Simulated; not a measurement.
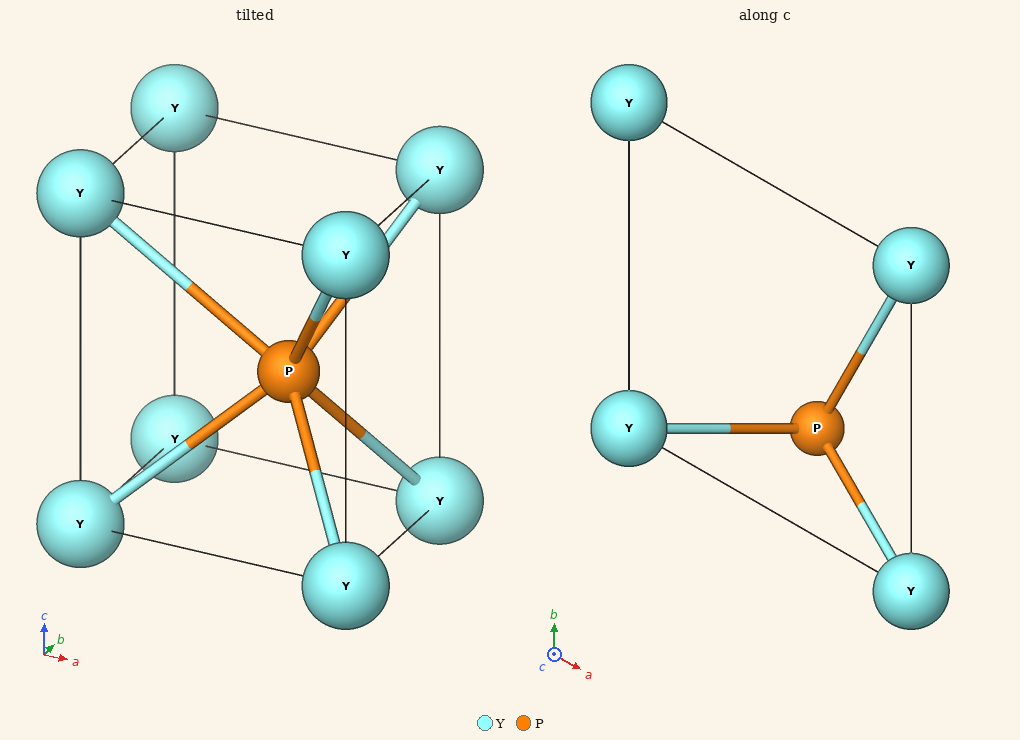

This ball-and-stick model is shown slightly off an axis and along the c axis. The lines enclose the conventional unit cell; boundary atoms appear with their images. Cell: a = 3.91 Å, b = 3.91 Å, c = 3.57 Å, α = 90.00°, β = 90.00°, γ = 120.00°.

The cell started as a structure type filled with these elements by a generator (whether the compound takes this form wasn't checked). Earlier steps of the study, as a rule a relaxation of our own, may have changed the cell and positions, so they can lie some per cent off the listed ones. It was run through an electronic-structure code as a DFT input.

### Characterise what is shown.

The material is YP. Space group P-6m2 (No. 187), lattice primitive hexagonal. The structure type is tungsten carbide (WC) type. Cell content 1 Y, 1 P; Z = 1. The Y atoms are each bonded to six P in a trigonal prismatic arrangement at about 2.9 Å. Each P has six Y in a trigonal prismatic arrangement at about 2.9 Å. The bonds build a three-dimensional framework.

The calculation: DFT r2SCAN, scalar-relativistic, plane waves, PAW, with wavefunction cutoff 500 eV, the zone sampled with 10×10×10 points, Gaussian smearing of 0.05 eV, no spin polarisation.

### Metal or not?

No gap: in this calculation bands cross the Fermi level.

### What net charge does each kind of atom have (Bader)?

Y +1.82 e; P -1.82 e.

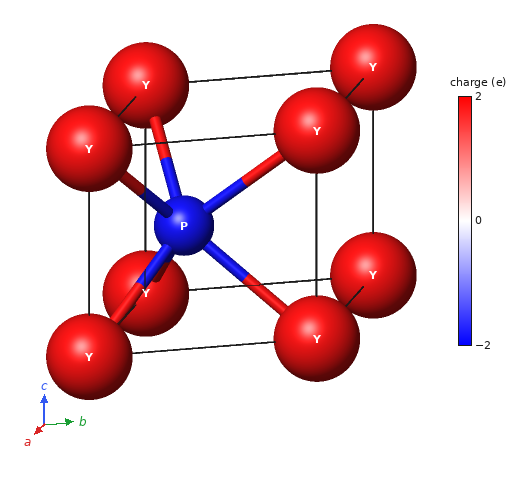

The atoms coloured by those charges. The run's cell of 2 atoms is drawn.

### Does the calculation find this structure at rest?

Yes. All forces vanish to within 0.01 eV/Å. The pressure is -0.1 GPa, close to zero.

Run time: the r2SCAN single point behind this (2 atoms in its input) needed 31 s on 2 threads of Arm Neoverse V2, with a peak memory of 0.47 GiB. Command: `dft run input.yaml --threads 2 --pin off --max-ram 2662MiB --backend cpu --events-out ev --progress --plain --runs-dir out`. The host was shared, so the time is rough. The program was a development build.
